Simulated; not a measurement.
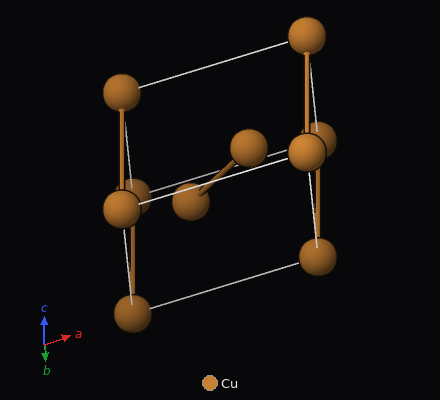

The structure; the drawing may span several cells.

Given this structure, the input geometry of an electronic-structure calculation (not necessarily at equilibrium); the starting structure was generated, so it need not be a known form of this composition, written in its standard cell:

```
CELL_PARAMETERS angstrom
4.06536 0.00000 0.00000
-2.03268 3.52071 0.00000
0.00000 0.00000 2.44015
ATOMIC_POSITIONS crystal
Cu 0.00000 0.00000 0.00000
Cu 0.33333 0.66667 0.50000
Cu 0.66667 0.33333 0.50000
```

**What does the kinematic electron diffraction pattern along [100] look like at 200 kV (B = 1 Å²)?**

The spots form a rectangular net whose two shortest vectors correspond to d = 3.52 Å and 2.44 Å, 90.0° apart. They are 0 1 0 (itself too weak to see) and 0 0 1. The pattern has symmetry 2mm. Reflections such as 0 1 0, 0 2 0, 0 1 -2 are allowed by the space group alone, but for these atoms absent or too weak to see.

Strongest reflections with d > 0.80 Å, one of each family (|F|² from tabulated Gaussian fits of the electron scattering factors, times a small damping for the curvature of the Ewald sphere):

| hkl | d (Å) | I (strongest = 100) |
| --- | --- | --- |
| 0 1 1 | 2.006 | 100 |
| 0 0 2 | 1.220 | 77 |
| 0 3 0 | 1.174 | 69 |
| 0 2 1 | 1.428 | 51 |
| 0 0 1 | 2.440 | 34 |
| 0 3 2 | 0.846 | 22 |

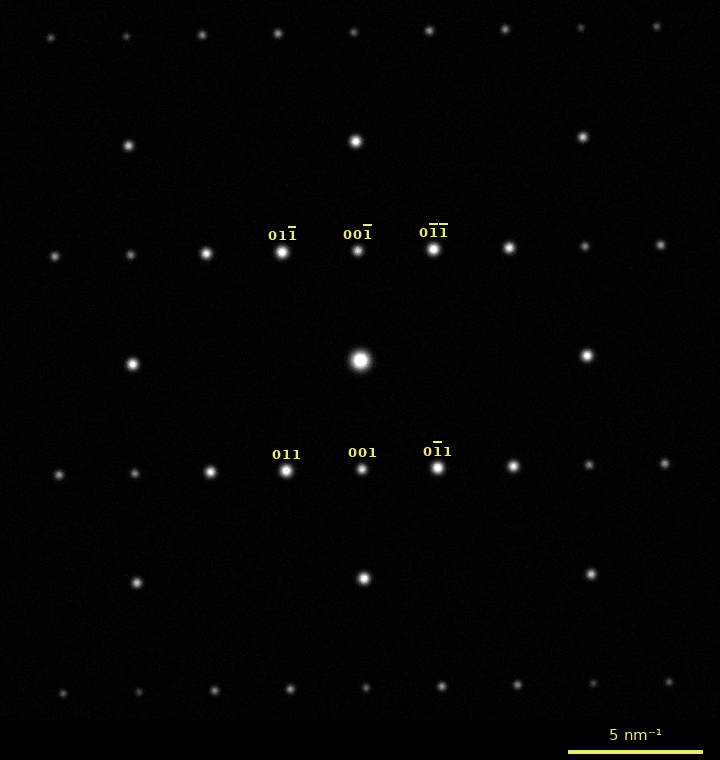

Calculated pattern, seen from the source side with [100] pointing towards the source.

The calculation behind this (3 atoms in its input) took 33 s (wall time) on one thread of Intel Xeon Platinum 8259CL (Skylake/Cascade Lake). Command: `dft run input.yaml --threads 1 --pin off --max-ram 3584MiB --backend cpu --events-out ev --progress --plain --runs-dir out`. The host was shared, and the program was a development build.
